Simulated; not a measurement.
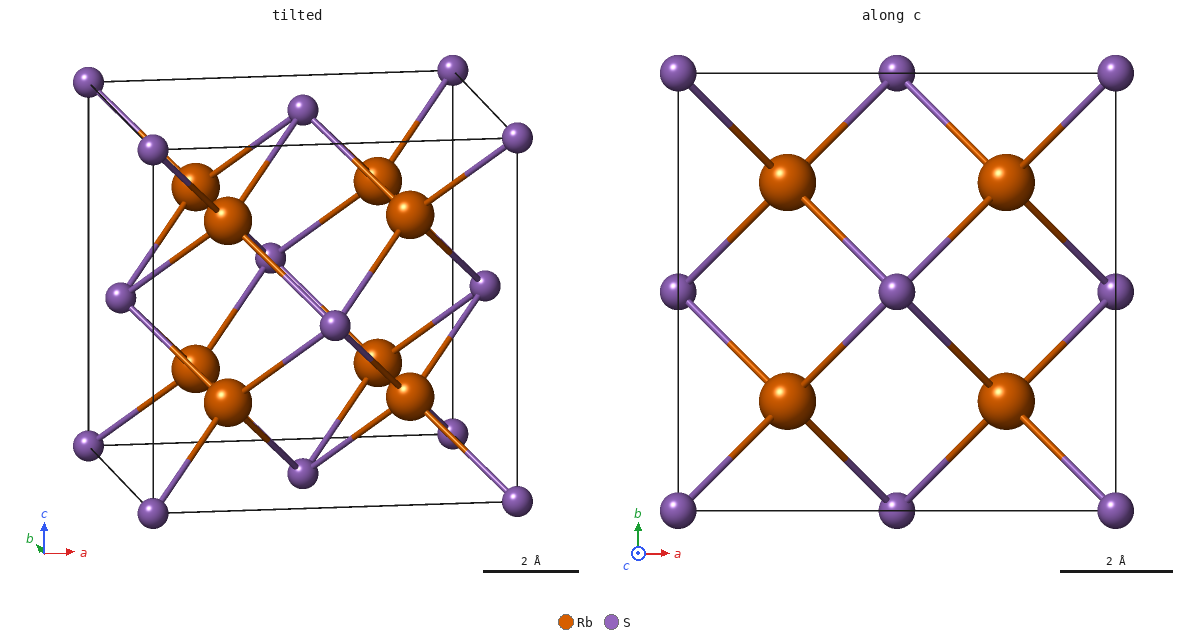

An orthographic ball-and-stick view of the structure, slightly off an axis and along the c axis. The conventional unit cell is drawn as a box. Cell: a = 7.83 Å, b = 7.83 Å, c = 7.83 Å, α = 90.00°, β = 90.00°, γ = 90.00°.

The initial geometry was a structure type filled with these elements by a generator (whether the compound takes this form wasn't checked). Earlier steps of the study may have refined or changed the cell and positions. An electronic-structure calculation with the program was run on it.

In words:

The stoichiometry is Rb2S. The symmetry is that of Fm-3m (No. 225), on a face-centred cubic lattice. Among the common structure types it is antifluorite. Counting shared atoms by their share gives 8 Rb, 4 S, or 12 atoms. About every Rb there are four S in a tetrahedral arrangement at about 3.4 Å. S is linked to eight Rb in a cubic arrangement at about 3.4 Å. The bonds build a three-dimensional framework.

Method used: DFT PBE, scalar-relativistic, plane waves, PAW. It ran with cutoff 420 eV, k-points about 0.23 Å⁻¹ apart, Gaussian smearing of 0.02 eV, no spin polarisation.

Predict the gap.

A semiconductor at this level, with a gap of 1.97 eV, indirect.

List the Bader charges.

Rb +0.75 e; S -1.50 e.

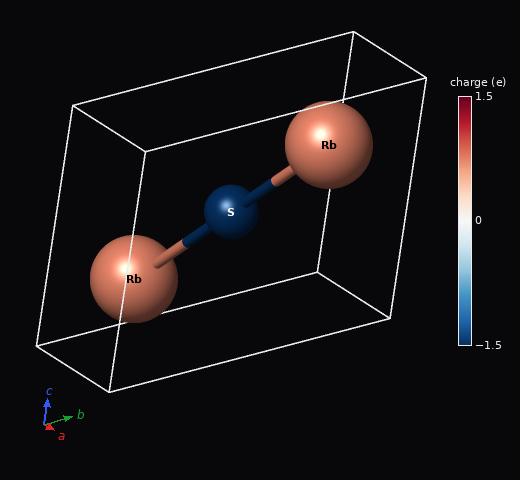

The atoms coloured by those charges. The run's cell of 3 atoms is drawn, so axes and origin can differ from the first picture.

Does the calculation find this structure at rest?

Yes. All forces vanish to within 0.01 eV/Å. The pressure is 0.0 GPa, close to zero.

Run time: the PBE single point behind this (3 atoms in its input) took 17 s of wall time on one thread of Arm Neoverse V2, with a peak memory of 0.37 GiB. Launch command: `dft run input.yaml --threads 1 --pin off --max-ram 2048MiB --backend cpu --events-out ev --progress --plain --runs-dir out`. The host was shared, and the program was a development build.
